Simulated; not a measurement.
Run report: BiF₃, band-structure calculation (part 2 of 4)

BiF₃ (slab, 12 atoms in the cell); DFT PBE, spin-orbit coupling, plane waves, PAW; cutoff 420 eV, 9×9×1 k-mesh, Gaussian smearing of 0.05 eV. It belongs to a series of runs on one base structure; here: bands of the relaxed slab with spin-orbit coupling.

Geometry of the input (Å; fractional positions):
```
4.0914  0.0000  0.0000
-2.0457  3.5433  0.0000
0.0000  0.0000  24.1868
F  0.6667  0.3333  0.2116
F  0.3333  0.6667  0.2796
F  0.0000  0.0000  0.3243
Bi 0.6667  0.3333  0.2941
F  0.3333  0.6667  0.4339
F  0.0000  0.0000  0.5014
F  0.6667  0.3333  0.5467
Bi 0.3333  0.6667  0.5169
F  0.0000  0.0000  0.6561
F  0.6667  0.3333  0.7240
F  0.3333  0.6667  0.7722
Bi 0.0000  0.0000  0.7392
```

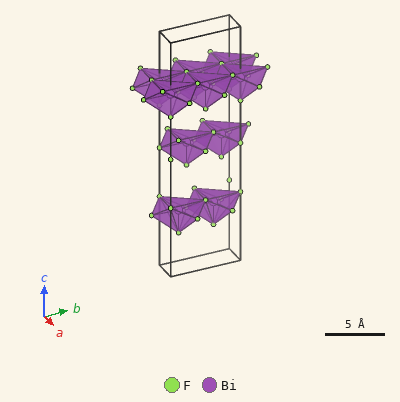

The structure (polyhedral view of the 1 × 2 repeat of the cell, with the vacuum cut short, seen slightly off an axis; polyhedra are completed across the faces of the cell).

### The program's output, continued
```
SCF iter   1: F=—  HF=-44600.548657 eV  |F-HF|=—  |Δ(HF+E_count)|=         —  Δρ=8.98e-2  dr2=2.99e1  dr2_m=0.00e0 (ungated)  ethr=3.10e-3  |M|=0.00e0 ∫|m|=0.00e0 μB  |m|>n=0.0e0 m-floor=0.0e0 τ_xc=0.0e0  β_m=0.30  p=-0.000 e·Å  D=-1.68e-6 V/Å  ΔV_dip=0.00 eV  dr2_dipole=1.96e0  V_vac-E_F(+/−)=6.70/6.70 eV  ⟨swp⟩=6.3  Hψ=9666  notcnv=0  defer=482
efield: sawtooth ramp at fractional position 0.9719 (placed from the atoms, in the widest stretch of the axis that holds none; the zero of the levels goes with the place), width 0.0400; the density the first Hamiltonian is built on has a dipole p = -0.000 e·Å; the dipole correction subtracts the counter field D = -1.68e-6 V/Å, which shifts the + side's vacuum level by +0.00 eV against the − side's; the planar-averaged density in the ramp window peaks in size at 2.2e-5 e/Å³
preconditioner: auto → Resta (q_TF=auto, 2.242 Å⁻¹)  ε∞=1.8  [insulator: Δε(μ)=5.652 eV  Ē_g=22.353 eV  σ=0.050 eV  W_gap=1.00  n_scr=82 (ndim 8)  ℏωp=20.6 eV  f_vac=0.444  D(μ)=0.00/eV (n_scr^D=0)  ε∞_Penn≈1.8  vacuum switching on, ρ_ref=3.6e-2 e/Å³]
spin=Noncollinear: Resta preconditioning applied to the charge; magnetization (m_x, m_y, m_z) channels mix plain (no charge-response kernel on spin).
SCF iter   2: F=—  HF=-44592.077849 eV  |F-HF|=—  |Δ(HF+E_count)|=    8.47e0  Δρ=2.90e-2  dr2=3.21e0  dr2_m=0.00e0 (ungated)  ethr=3.10e-3  |M|=0.00e0 ∫|m|=0.00e0 μB  |m|>n=0.0e0 m-floor=0.0e0 τ_xc=0.0e0  β_m=0.70  p=0.564 e·Å  D=2.91e-1 V/Å  ΔV_dip=-7.04 eV  dr2_dipole=1.01e-2  V_vac-E_F(+/−)=2.95/9.99 eV  ⟨swp⟩=3.0  Hψ=3744  notcnv=0  defer=640
preconditioner: auto → LDOS  [metal: Δε(μ)=0.050 eV  Ē_g=21.449 eV  σ=0.050 eV  W_gap=0.49  n_scr=82 (ndim 8)  ℏωp=20.6 eV  f_vac=0.463  D(μ)=3.00/eV (n_scr^D=8)  β→1.0]
spin=Noncollinear: LDOS preconditioning applied to the charge; magnetization (m_x, m_y, m_z) channels mix plain (no charge-response kernel on spin).
SCF iter   3: F=—  HF=-44593.147066 eV  |F-HF|=—  |Δ(HF+E_count)|=    1.07e0  Δρ=5.23e-2  dr2=1.17e2  dr2_m=0.00e0 (ungated)  ethr=2.97e-3  |M|=0.00e0 ∫|m|=0.00e0 μB  |m|>n=0.0e0 m-floor=0.0e0 τ_xc=0.0e0  β_m=0.70  p=0.743 e·Å  D=3.83e-1 V/Å  ΔV_dip=-9.27 eV  dr2_dipole=1.27e2  V_vac-E_F(+/−)=1.69/10.96 eV  ⟨swp⟩=4.2  Hψ=3683  notcnv=0  defer=616  recentre
SCF iter   4: F=—  HF=-44595.966719 eV  |F-HF|=—  |Δ(HF+E_count)|=    2.82e0  Δρ=7.61e-2  dr2=1.81e2  dr2_m=0.00e0 (ungated)  ethr=2.97e-3  |M|=0.00e0 ∫|m|=0.00e0 μB  |m|>n=0.0e0 m-floor=0.0e0 τ_xc=0.0e0  β_m=0.39  p=-0.334 e·Å  D=-1.72e-1 V/Å  ΔV_dip=4.16 eV  dr2_dipole=1.75e2  V_vac-E_F(+/−)=8.80/4.64 eV  ⟨swp⟩=3.0  Hψ=3079  notcnv=0  defer=624
SCF iter   5: F=—  HF=-44592.184172 eV  |F-HF|=—  |Δ(HF+E_count)|=    3.78e0  Δρ=2.18e-2  dr2=2.55e0  dr2_m=0.00e0 (ungated)  ethr=2.97e-3  |M|=0.00e0 ∫|m|=0.00e0 μB  |m|>n=0.0e0 m-floor=0.0e0 τ_xc=0.0e0  β_m=0.29  p=0.003 e·Å  D=1.67e-3 V/Å  ΔV_dip=-0.04 eV  dr2_dipole=1.11e0  V_vac-E_F(+/−)=5.55/5.60 eV  ⟨swp⟩=3.0  Hψ=3690  notcnv=0  defer=648
SCF iter   6: F=—  HF=-44591.718437 eV  |F-HF|=—  |Δ(HF+E_count)|=   4.66e-1  Δρ=1.13e-2  dr2=1.01e0  dr2_m=0.00e0 (ungated)  ethr=2.36e-3  |M|=0.00e0 ∫|m|=0.00e0 μB  |m|>n=0.0e0 m-floor=0.0e0 τ_xc=0.0e0  β_m=0.29  p=0.143 e·Å  D=7.39e-2 V/Å  ΔV_dip=-1.79 eV  dr2_dipole=6.10e-1  V_vac-E_F(+/−)=5.17/6.96 eV  ⟨swp⟩=2.7  Hψ=2592  notcnv=0  defer=648
SCF iter   7: F=—  HF=-44591.618679 eV  |F-HF|=—  |Δ(HF+E_count)|=   9.98e-2  Δρ=5.53e-3  dr2=5.68e-1  dr2_m=0.00e0 (ungated)  ethr=9.31e-4  |M|=0.00e0 ∫|m|=0.00e0 μB  |m|>n=0.0e0 m-floor=0.0e0 τ_xc=0.0e0  β_m=0.39  p=0.160 e·Å  D=8.25e-2 V/Å  ΔV_dip=-2.00 eV  dr2_dipole=5.96e-1  V_vac-E_F(+/−)=5.23/7.23 eV  ⟨swp⟩=2.0  Hψ=2400  notcnv=0  defer=648
SCF iter   8: F=—  HF=-44591.557326 eV  |F-HF|=—  |Δ(HF+E_count)|=   6.14e-2  Δρ=3.78e-3  dr2=4.83e-1  dr2_m=0.00e0 (ungated)  ethr=5.26e-4  |M|=0.00e0 ∫|m|=0.00e0 μB  |m|>n=0.0e0 m-floor=0.0e0 τ_xc=0.0e0  β_m=0.38  p=0.217 e·Å  D=1.12e-1 V/Å  ΔV_dip=-2.71 eV  dr2_dipole=4.90e-1  V_vac-E_F(+/−)=4.91/7.61 eV  ⟨swp⟩=2.0  Hψ=1440  notcnv=0  defer=648
SCF iter   9: F=—  HF=-44591.503815 eV  |F-HF|=—  |Δ(HF+E_count)|=   5.35e-2  Δρ=2.95e-3  dr2=4.03e-1  dr2_m=0.00e0 (ungated)  ethr=4.47e-4  |M|=0.00e0 ∫|m|=0.00e0 μB  |m|>n=0.0e0 m-floor=0.0e0 τ_xc=0.0e0  β_m=0.46  p=0.256 e·Å  D=1.32e-1 V/Å  ΔV_dip=-3.19 eV  dr2_dipole=4.31e-1  V_vac-E_F(+/−)=4.80/7.99 eV  ⟨swp⟩=1.0  Hψ=2328  notcnv=0  defer=648
SCF iter  10: F=—  HF=-44591.441553 eV  |F-HF|=—  |Δ(HF+E_count)|=   6.23e-2  Δρ=2.49e-3  dr2=3.41e-1  dr2_m=0.00e0 (ungated)  ethr=3.73e-4  |M|=0.00e0 ∫|m|=0.00e0 μB  |m|>n=0.0e0 m-floor=0.0e0 τ_xc=0.0e0  β_m=0.33  p=0.304 e·Å  D=1.57e-1 V/Å  ΔV_dip=-3.80 eV  dr2_dipole=3.65e-1  V_vac-E_F(+/−)=4.49/8.29 eV  ⟨swp⟩=1.3  Hψ=1384  notcnv=0  defer=648
SCF iter  11: F=—  HF=-44591.326300 eV  |F-HF|=—  |Δ(HF+E_count)|=   1.15e-1  Δρ=2.69e-3  dr2=2.37e-1  dr2_m=0.00e0 (ungated)  ethr=3.16e-4  |M|=0.00e0 ∫|m|=0.00e0 μB  |m|>n=0.0e0 m-floor=0.0e0 τ_xc=0.0e0  β_m=0.25  p=0.417 e·Å  D=2.15e-1 V/Å  ΔV_dip=-5.20 eV  dr2_dipole=2.21e-1  V_vac-E_F(+/−)=3.85/9.05 eV  ⟨swp⟩=2.8  Hψ=2419  notcnv=0  defer=645
SCF iter  12: F=—  HF=-44591.232691 eV  |F-HF|=—  |Δ(HF+E_count)|=   9.36e-2  Δρ=1.94e-3  dr2=1.30e-1  dr2_m=0.00e0 (ungated)  ethr=2.19e-4  |M|=0.00e0 ∫|m|=0.00e0 μB  |m|>n=0.0e0 m-floor=0.0e0 τ_xc=0.0e0  β_m=0.22  p=0.519 e·Å  D=2.68e-1 V/Å  ΔV_dip=-6.47 eV  dr2_dipole=1.25e-1  V_vac-E_F(+/−)=3.18/9.65 eV  ⟨swp⟩=2.4  Hψ=2400  notcnv=0  defer=640
SCF iter  13: F=—  HF=-44591.556091 eV  |F-HF|=—  |Δ(HF+E_count)|=   3.23e-1  Δρ=3.42e-2  dr2=5.15e1  dr2_m=0.00e0 (ungated)  ethr=1.21e-4  |M|=0.00e0 ∫|m|=0.00e0 μB  |m|>n=0.0e0 m-floor=0.0e0 τ_xc=0.0e0  β_m=0.34  p=0.658 e·Å  D=3.39e-1 V/Å  ΔV_dip=-8.21 eV  dr2_dipole=4.94e1  V_vac-E_F(+/−)=2.36/10.57 eV  ⟨swp⟩=2.5  Hψ=2394  notcnv=0  defer=640  recentre
SCF iter  14: F=—  HF=-44591.263440 eV  |F-HF|=—  |Δ(HF+E_count)|=   2.93e-1  Δρ=1.87e-3  dr2=1.60e-1  dr2_m=0.00e0 (ungated)  ethr=1.21e-4  |M|=0.00e0 ∫|m|=0.00e0 μB  |m|>n=0.0e0 m-floor=0.0e0 τ_xc=0.0e0  β_m=0.46  p=0.475 e·Å  D=2.45e-1 V/Å  ΔV_dip=-5.93 eV  dr2_dipole=1.62e-1  V_vac-E_F(+/−)=3.43/9.36 eV  ⟨swp⟩=2.0  Hψ=2824  notcnv=0  defer=646
SCF iter  15: F=—  HF=-44591.194768 eV  |F-HF|=—  |Δ(HF+E_count)|=   6.87e-2  Δρ=1.41e-3  dr2=9.14e-2  dr2_m=0.00e0 (ungated)  ethr=1.21e-4  |M|=0.00e0 ∫|m|=0.00e0 μB  |m|>n=0.0e0 m-floor=0.0e0 τ_xc=0.0e0  β_m=0.41  p=0.570 e·Å  D=2.94e-1 V/Å  ΔV_dip=-7.12 eV  dr2_dipole=8.49e-2  V_vac-E_F(+/−)=2.88/9.99 eV  ⟨swp⟩=1.6  Hψ=2345  notcnv=0  defer=635
SCF iter  16: F=—  HF=-44591.378040 eV  |F-HF|=—  |Δ(HF+E_count)|=   1.83e-1  Δρ=2.74e-2  dr2=3.41e1  dr2_m=0.00e0 (ungated)  ethr=8.46e-5  |M|=0.00e0 ∫|m|=0.00e0 μB  |m|>n=0.0e0 m-floor=0.0e0 τ_xc=0.0e0  β_m=0.32  p=0.643 e·Å  D=3.32e-1 V/Å  ΔV_dip=-8.03 eV  dr2_dipole=3.24e1  V_vac-E_F(+/−)=2.40/10.42 eV  ⟨swp⟩=1.4  Hψ=2333  notcnv=0  defer=634  recentre
SCF iter  17: F=—  HF=-44591.192931 eV  |F-HF|=—  |Δ(HF+E_count)|=   1.85e-1  Δρ=1.31e-3  dr2=8.75e-2  dr2_m=0.00e0 (ungated)  ethr=8.46e-5  |M|=0.00e0 ∫|m|=0.00e0 μB  |m|>n=0.0e0 m-floor=0.0e0 τ_xc=0.0e0  β_m=0.43  p=0.572 e·Å  D=2.95e-1 V/Å  ΔV_dip=-7.15 eV  dr2_dipole=8.37e-2  V_vac-E_F(+/−)=2.85/9.99 eV  ⟨swp⟩=2.0  Hψ=1736  notcnv=0  defer=634
SCF iter  18: F=—  HF=-44591.194451 eV  |F-HF|=—  |Δ(HF+E_count)|=   1.52e-3  Δρ=1.37e-3  dr2=9.03e-2  dr2_m=0.00e0 (ungated)  ethr=8.10e-5  |M|=0.00e0 ∫|m|=0.00e0 μB  |m|>n=0.0e0 m-floor=0.0e0 τ_xc=0.0e0  β_m=0.16  p=0.571 e·Å  D=2.95e-1 V/Å  ΔV_dip=-7.12 eV  dr2_dipole=8.58e-2  V_vac-E_F(+/−)=2.86/9.99 eV  ⟨swp⟩=1.5  Hψ=2346  notcnv=0  defer=632
SCF iter  19: F=—  HF=-44591.206870 eV  |F-HF|=—  |Δ(HF+E_count)|=   1.24e-2  Δρ=1.51e-3  dr2=1.03e-1  dr2_m=0.00e0 (ungated)  ethr=8.10e-5  |M|=0.00e0 ∫|m|=0.00e0 μB  |m|>n=0.0e0 m-floor=0.0e0 τ_xc=0.0e0  β_m=0.28  p=0.552 e·Å  D=2.85e-1 V/Å  ΔV_dip=-6.89 eV  dr2_dipole=9.84e-2  V_vac-E_F(+/−)=2.98/9.87 eV  ⟨swp⟩=1.3  Hψ=1392  notcnv=0  defer=632
SCF iter  20: F=—  HF=-44591.200570 eV  |F-HF|=—  |Δ(HF+E_count)|=   6.30e-3  Δρ=1.45e-3  dr2=9.61e-2  dr2_m=0.00e0 (ungated)  ethr=8.10e-5  |M|=0.00e0 ∫|m|=0.00e0 μB  |m|>n=0.0e0 m-floor=0.0e0 τ_xc=0.0e0  β_m=0.45  p=0.561 e·Å  D=2.90e-1 V/Å  ΔV_dip=-7.01 eV  dr2_dipole=9.14e-2  V_vac-E_F(+/−)=2.92/9.93 eV  ⟨swp⟩=1.1  Hψ=2330  notcnv=0  defer=631
SCF iter  21: F=—  HF=-44591.195737 eV  |F-HF|=—  |Δ(HF+E_count)|=   4.83e-3  Δρ=1.41e-3  dr2=9.08e-2  dr2_m=0.00e0 (ungated)  ethr=8.10e-5  |M|=0.00e0 ∫|m|=0.00e0 μB  |m|>n=0.0e0 m-floor=0.0e0 τ_xc=0.0e0  β_m=0.72  p=0.569 e·Å  D=2.94e-1 V/Å  ΔV_dip=-7.10 eV  dr2_dipole=8.59e-2  V_vac-E_F(+/−)=2.88/9.98 eV  ⟨swp⟩=1.0  Hψ=1382  notcnv=0  defer=631
SCF iter  22: F=—  HF=-44591.187451 eV  |F-HF|=—  |Δ(HF+E_count)|=   8.29e-3  Δρ=1.34e-3  dr2=8.20e-2  dr2_m=0.00e0 (ungated)  ethr=8.10e-5  |M|=0.00e0 ∫|m|=0.00e0 μB  |m|>n=0.0e0 m-floor=0.0e0 τ_xc=0.0e0  β_m=0.32  p=0.582 e·Å  D=3.00e-1 V/Å  ΔV_dip=-7.27 eV  dr2_dipole=7.78e-2  V_vac-E_F(+/−)=2.79/10.06 eV  ⟨swp⟩=1.0  Hψ=1382  notcnv=0  defer=631
SCF iter  23: F=—  HF=-44591.180562 eV  |F-HF|=—  |Δ(HF+E_count)|=   6.89e-3  Δρ=1.28e-3  dr2=7.40e-2  dr2_m=0.00e0 (ungated)  ethr=7.59e-5  |M|=0.00e0 ∫|m|=0.00e0 μB  |m|>n=0.0e0 m-floor=0.0e0 τ_xc=0.0e0  β_m=0.04  p=0.594 e·Å  D=3.06e-1 V/Å  ΔV_dip=-7.41 eV  dr2_dipole=6.99e-2  V_vac-E_F(+/−)=2.72/10.13 eV  ⟨swp⟩=1.0  Hψ=2328  notcnv=0  defer=630
SCF iter  24: F=—  HF=-44591.174749 eV  |F-HF|=—  |Δ(HF+E_count)|=   5.81e-3  Δρ=8.08e-4  dr2=3.29e-3  dr2_m=0.00e0 (ungated)  ethr=6.85e-5  |M|=0.00e0 ∫|m|=0.00e0 μB  |m|>n=0.0e0 m-floor=0.0e0 τ_xc=0.0e0  β_m=0.36  p=0.608 e·Å  D=3.14e-1 V/Å  ΔV_dip=-7.59 eV  dr2_dipole=1.23e-3  V_vac-E_F(+/−)=2.62/10.22 eV  ⟨swp⟩=1.0  Hψ=1382  notcnv=0  defer=630
SCF iter  25: F=—  HF=-44591.225150 eV  |F-HF|=—  |Δ(HF+E_count)|=   5.04e-2  Δρ=1.41e-2  dr2=9.11e0  dr2_m=0.00e0 (ungated)  ethr=3.05e-6  |M|=0.00e0 ∫|m|=0.00e0 μB  |m|>n=0.0e0 m-floor=0.0e0 τ_xc=0.0e0  β_m=0.36  p=0.627 e·Å  D=3.24e-1 V/Å  ΔV_dip=-7.83 eV  dr2_dipole=8.57e0  V_vac-E_F(+/−)=2.49/10.31 eV  ⟨swp⟩=2.0  Hψ=1923  notcnv=0  defer=630
SCF iter  26: F=—  HF=-44591.176690 eV  |F-HF|=—  |Δ(HF+E_count)|=   4.85e-2  Δρ=1.15e-3  dr2=5.60e-2  dr2_m=0.00e0 (ungated)  ethr=3.05e-6  |M|=0.00e0 ∫|m|=0.00e0 μB  |m|>n=0.0e0 m-floor=0.0e0 τ_xc=0.0e0  β_m=0.40  p=0.601 e·Å  D=3.10e-1 V/Å  ΔV_dip=-7.50 eV  dr2_dipole=5.25e-2  V_vac-E_F(+/−)=2.67/10.17 eV  ⟨swp⟩=1.4  Hψ=2347  notcnv=0  defer=620
SCF iter  27: F=—  HF=-44591.174665 eV  |F-HF|=—  |Δ(HF+E_count)|=   2.02e-3  Δρ=5.61e-4  dr2=1.34e-2  dr2_m=0.00e0 (ungated)  ethr=3.05e-6  |M|=0.00e0 ∫|m|=0.00e0 μB  |m|>n=0.0e0 m-floor=0.0e0 τ_xc=0.0e0  β_m=0.40  p=0.606 e·Å  D=3.13e-1 V/Å  ΔV_dip=-7.56 eV  dr2_dipole=1.26e-2  V_vac-E_F(+/−)=2.64/10.20 eV  ⟨swp⟩=1.0  Hψ=1396  notcnv=0  defer=620
SCF iter  28: F=—  HF=-44591.177074 eV  |F-HF|=—  |Δ(HF+E_count)|=   2.41e-3  Δρ=2.41e-3  dr2=2.69e-1  dr2_m=0.00e0 (ungated)  ethr=3.05e-6  |M|=0.00e0 ∫|m|=0.00e0 μB  |m|>n=0.0e0 m-floor=0.0e0 τ_xc=0.0e0  β_m=0.33  p=0.614 e·Å  D=3.17e-1 V/Å  ΔV_dip=-7.66 eV  dr2_dipole=2.52e-1  V_vac-E_F(+/−)=2.58/10.24 eV  ⟨swp⟩=1.0  Hψ=1396  notcnv=0  defer=620  recentre
SCF iter  29: F=—  HF=-44591.175244 eV  |F-HF|=—  |Δ(HF+E_count)|=   1.83e-3  Δρ=1.24e-3  dr2=7.24e-2  dr2_m=0.00e0 (ungated)  ethr=3.05e-6  |M|=0.00e0 ∫|m|=0.00e0 μB  |m|>n=0.0e0 m-floor=0.0e0 τ_xc=0.0e0  β_m=0.64  p=0.611 e·Å  D=3.16e-1 V/Å  ΔV_dip=-7.63 eV  dr2_dipole=6.77e-2  V_vac-E_F(+/−)=2.60/10.23 eV  ⟨swp⟩=1.0  Hψ=1396  notcnv=0  defer=620
SCF iter  30: F=—  HF=-44591.174601 eV  |F-HF|=—  |Δ(HF+E_count)|=   6.43e-4  Δρ=5.13e-4  dr2=1.15e-2  dr2_m=0.00e0 (ungated)  ethr=3.05e-6  |M|=0.00e0 ∫|m|=0.00e0 μB  |m|>n=0.0e0 m-floor=0.0e0 τ_xc=0.0e0  β_m=0.72  p=0.606 e·Å  D=3.13e-1 V/Å  ΔV_dip=-7.56 eV  dr2_dipole=1.09e-2  V_vac-E_F(+/−)=2.64/10.20 eV  ⟨swp⟩=1.0  Hψ=1396  notcnv=0  defer=620
SCF iter  31: F=—  HF=-44591.174357 eV  |F-HF|=—  |Δ(HF+E_count)|=   2.44e-4  Δρ=6.88e-5  dr2=2.06e-4  dr2_m=0.00e0 (ungated)  ethr=3.05e-6  |M|=0.00e0 ∫|m|=0.00e0 μB  |m|>n=0.0e0 m-floor=0.0e0 τ_xc=0.0e0  β_m=0.62  p=0.608 e·Å  D=3.14e-1 V/Å  ΔV_dip=-7.59 eV  dr2_dipole=1.79e-4  V_vac-E_F(+/−)=2.62/10.21 eV  ⟨swp⟩=1.1  Hψ=1397  notcnv=0  defer=620
SCF iter  32: F=—  HF=-44591.174372 eV  |F-HF|=—  |Δ(HF+E_count)|=   1.52e-5  Δρ=1.04e-4  dr2=4.47e-4  dr2_m=0.00e0 (ungated)  ethr=1.91e-7  |M|=0.00e0 ∫|m|=0.00e0 μB  |m|>n=0.0e0 m-floor=0.0e0 τ_xc=0.0e0  β_m=0.62  p=0.609 e·Å  D=3.14e-1 V/Å  ΔV_dip=-7.60 eV  dr2_dipole=4.05e-4  V_vac-E_F(+/−)=2.62/10.21 eV  ⟨swp⟩=1.3  Hψ=2112  notcnv=0  defer=620
SCF iter  33: F=—  HF=-44591.174362 eV  |F-HF|=—  |Δ(HF+E_count)|=   1.01e-5  Δρ=1.78e-5  dr2=5.01e-6  dr2_m=0.00e0 (ungated)  ethr=1.91e-7  |M|=0.00e0 ∫|m|=0.00e0 μB  |m|>n=0.0e0 m-floor=0.0e0 τ_xc=0.0e0  β_m=0.57  p=0.608 e·Å  D=3.14e-1 V/Å  ΔV_dip=-7.59 eV  dr2_dipole=2.91e-6  V_vac-E_F(+/−)=2.62/10.21 eV  ⟨swp⟩=1.2  Hψ=1398  notcnv=0  defer=620
```

Run time: the PBE single point with spin-orbit coupling behind this (12 atoms in its input) took 18 min of wall time on 2 threads of Arm Neoverse V1, with a peak memory of 3.3 GiB. Launch command: `dft run input.yaml --threads 2 --pin off --max-ram 5632MiB --backend cpu --events-out ev --progress --plain --runs-dir out`. The host was shared, so the time is rough. The program was a development build.
